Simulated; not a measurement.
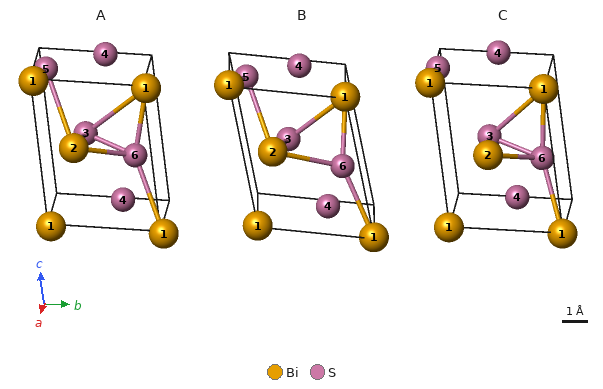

3 geometries from one relaxation of crystalline BiS2 (built on the SiO2-122 type type), in shuffled order. A ball-and-stick model of the cell of the calculation, seen from a free direction.

Case: shaken.

Theory: DFT, PBEsol, plane waves, PAW. Set-up: plane-wave cutoff 420 eV; k-point mesh 4 × 4 × 4; occupations fermi dirac; smearing width 0.05 eV; no spin polarisation; cell and atoms relaxed; force threshold 0.01 eV/Å; at most 120 steps.

Q: Order the frames from highest to lowest energy.

A: B, A, C. They are steps 0, 8, 19, at +144 meV per atom, +22.5 meV per atom relative to the last. The largest move relative to the cell is that of Bi2, 0.82 Å along [1 1 0]. By element the largest moves are Bi 0.82 Å, S 0.60 Å. Cell: a 5.714 → 5.823 Å (+1.9 %), b 5.729 → 5.824 Å (+1.7 %), c 5.790 → 5.888 Å (+1.7 %), α 104.1° → 99.1°, β 103.6° → 101.6°, γ 121.9° → 129.6°. Volume −0.2 %. Among the contacts that change: Bi2–S4 4.362 → 3.166 Å, Bi2–S5 4.253 → 3.167 Å, Bi2–S4 (another image) 3.234 → 4.141 Å, Bi2–S5 (another image) 3.247 → 4.141 Å. Bond angles that change, for instance: S3–Bi2–S6 98.1° → 135.2°, S4–Bi1–S4 142.5° → 174.2°, Bi1–S4–Bi1 142.5° → 174.2°. The space group (tolerance 0.01 Å) goes from P1 (No. 1) to C2/c (No. 15). After 17 accepted moves (19 points after the start) the energy has fallen by 144 meV per atom. The largest force component goes from 0.85 to 0.0026 eV/Å. The pressure goes from 1.99 to 0.00 GPa. The line search rejected the trial step at point 5 of the run, counted from 0. At 1 point the geometry stayed and the basis and grid were re-selected for the new cell (energy shift of 0.1 meV per atom at most each time).

The PBEsol relaxation behind this (6 atoms in its input) took 2.6 min of wall time on 2 threads of Intel Xeon at 2.7 GHz, with a peak memory of 0.47 GiB. The command was `dft run input.yaml --threads 2 --pin off --max-ram 2211MiB --backend cpu --events-out ev --progress --plain --runs-dir out`. The host was shared, so the time is rough. The program was a development build.
